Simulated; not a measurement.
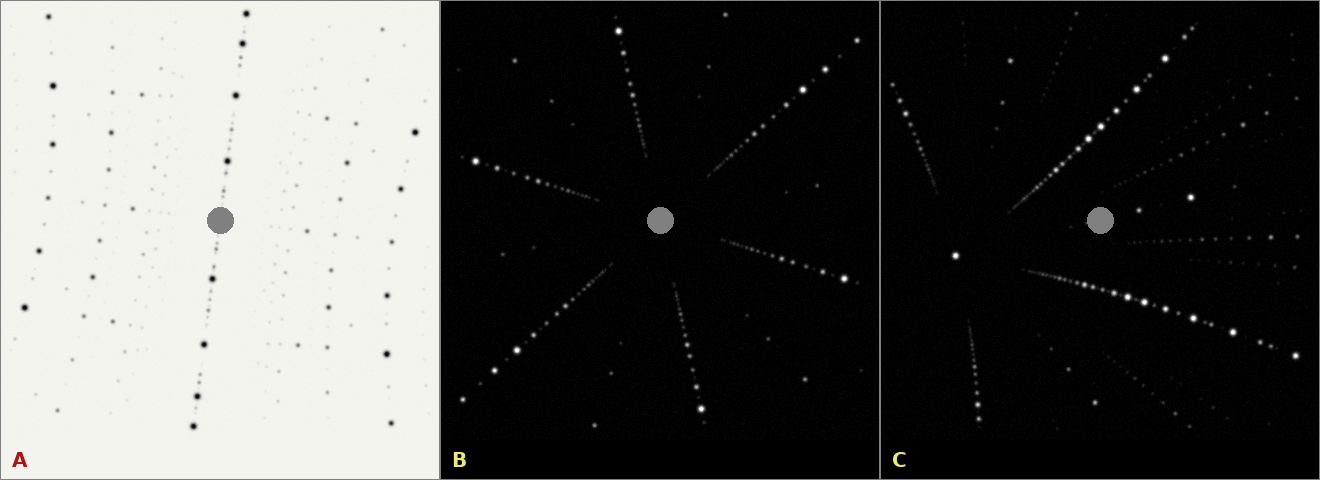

Simulated back-reflection Laue patterns (white X-rays, 0.45 to 2.2 Å, flat plate covering ±45° about the beam, kinematic intensities, seen from the source). Crystal: Co, space group P6_3/mmc (No. 194), a = 2.472 Å, c = 8.074 Å (hexagonal axes). Structure: coordinates from a relaxation with DFT r2SCAN, scalar-relativistic, plane waves, PAW; the starting structure was generated, so it need not be a known form of this composition.

The directions [001], [101], [210] point towards the source, in some order. Which is which?

A: [210], symmetry 2mm (a twofold axis with two mirror lines). B: [001], symmetry 6mm (a sixfold axis with mirror lines). C: [101], symmetry m (one mirror line). The Laue class is 6/mmm.

Run time: the r2SCAN cell relaxation behind this (4 atoms in its input) took 2.1 min (wall time) on 2 threads of Arm Neoverse V2, with a peak memory of 0.74 GiB. The host was shared with other jobs. The program was a development build.
